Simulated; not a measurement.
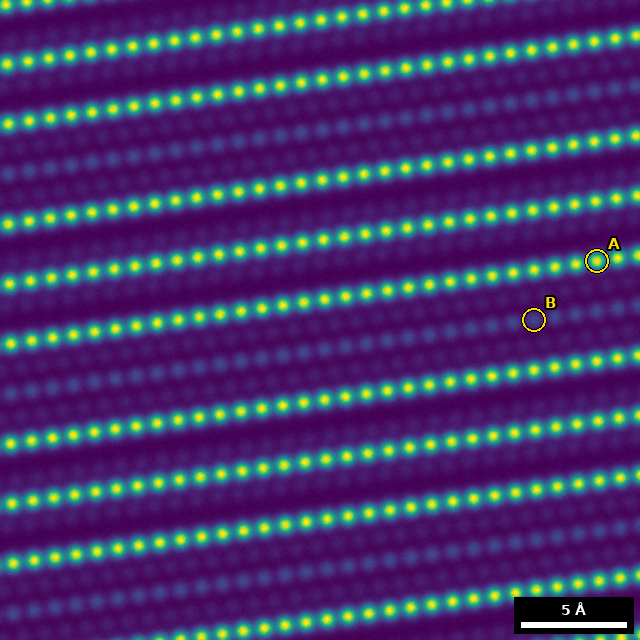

Z-contrast image of AlGa3N4 (R-3m, No. 166) along [310]. The image is simulated as a sum over atoms of Z^1.7, blurred by a 0.66 Å probe (no channelling). The probe carries 15 % of its weight in a tail 2.5 times as wide. Shot noise was added. Structure used: the end point of a relaxation with DFT PBE, scalar-relativistic, plane waves, PAW; the starting structure was generated, so it need not be a known form of this composition.

```cif
data_structure
_symmetry_space_group_name_H-M 'P 1'
_symmetry_Int_Tables_number 1
_cell_length_a 3.0852
_cell_length_b 3.0852
_cell_length_c 31.2307
_cell_angle_alpha 90.000
_cell_angle_beta 90.000
_cell_angle_gamma 120.000
_cell_volume 257.44
loop_
_atom_site_label
_atom_site_type_symbol
_atom_site_fract_x
_atom_site_fract_y
_atom_site_fract_z
_atom_site_occupancy
Al1 Al 0.66667 0.33333 0.83333 1
Ga1 Ga 0.33333 0.66667 0.90924 1
Ga2 Ga 0.00000 0.00000 0.75742 1
Ga3 Ga 0.00000 0.00000 0.00000 1
N1 N 0.33333 0.66667 0.96626 1
N2 N 0.00000 0.00000 0.70040 1
N3 N 0.33333 0.66667 0.79690 1
N4 N 0.00000 0.00000 0.86976 1
Al2 Al 0.33333 0.66667 0.16667 1
Ga4 Ga 0.00000 0.00000 0.24258 1
Ga5 Ga 0.66667 0.33333 0.09076 1
Ga6 Ga 0.66667 0.33333 0.33333 1
N5 N 0.00000 0.00000 0.29960 1
N6 N 0.66667 0.33333 0.03374 1
N7 N 0.00000 0.00000 0.13024 1
N8 N 0.66667 0.33333 0.20310 1
Al3 Al 0.00000 0.00000 0.50000 1
Ga7 Ga 0.66667 0.33333 0.57591 1
Ga8 Ga 0.33333 0.66667 0.42409 1
Ga9 Ga 0.33333 0.66667 0.66667 1
N9 N 0.66667 0.33333 0.63293 1
N10 N 0.33333 0.66667 0.36707 1
N11 N 0.66667 0.33333 0.46357 1
N12 N 0.33333 0.66667 0.53643 1
```

Q: Assign the marked columns.

A: Ga (1 Ga per 8.16 Å along the beam; the brightest kind). B: Al (1 Al per 8.16 Å along the beam; about 20 % of the brightest peak). Brightness is counted from the darkest point of the image.

Timing: the PBE cell relaxation behind this (8 atoms in its input) took 1.8 min (wall time) on one thread of Intel Xeon 6975P-C (Granite Rapids), with a peak memory of 0.78 GiB. The command was `dft run input.yaml --threads 1 --pin off --max-ram 2560MiB --backend cpu --events-out ev --progress --plain --runs-dir out`. The host was shared, so the time is rough. The program was a development build.
